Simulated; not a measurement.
InGaAs₃ (space group P6_3/mmc, No. 194). Coordinates: the end point of a relaxation (final pressure about 26 GPa) with DFT, PAW plane waves, pbesol; the starting structure was generated, so it need not be a known form of this composition.

```
As Ga In
1.0
     3.91857    0.00000    0.00000
    -1.95928    3.39358    0.00000
     0.00000    0.00000   14.25247
As Ga In
6 2 2
Direct
  0.33333 0.66667 0.58763
  0.66667 0.33333 0.08763
  0.33333 0.66667 0.91237
  0.66667 0.33333 0.41237
  0.00000 0.00000 0.75000
  0.00000 0.00000 0.25000
  0.33333 0.66667 0.75000
  0.66667 0.33333 0.25000
  0.00000 0.00000 0.50000
  0.00000 0.00000 0.00000
```

Describe the stacking along c, with columns A (0, 0), B (1/3, 2/3), C (2/3, 1/3) of the hexagonal mesh.

In(A) – As(C) – As(A)+Ga(C) – As(C) – In(A) – As(B) – As(A)+Ga(B) – As(B) (eight layers in 14.25 Å).

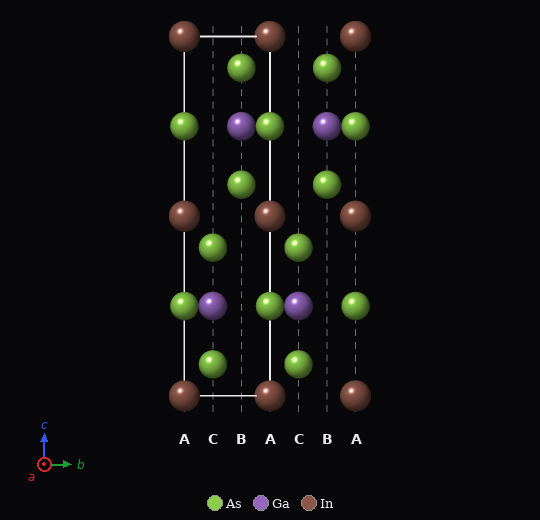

The picture looks along a close-packed row of the hexagonal mesh; c points upwards. The dashed lines mark the three columns A (0, 0), B (1/3, 2/3) and C (2/3, 1/3). The sequence starts with the first layer at or above the cell's origin.

Run time: the run behind this (10 atoms in its input) took 90 s on 2 threads of Arm Neoverse V2. Command: `dft run input.yaml --threads 2 --pin off --max-ram 3584MiB --backend cpu --events-out ev --progress --plain --runs-dir out`. The host was shared with other jobs. The program was a development build.
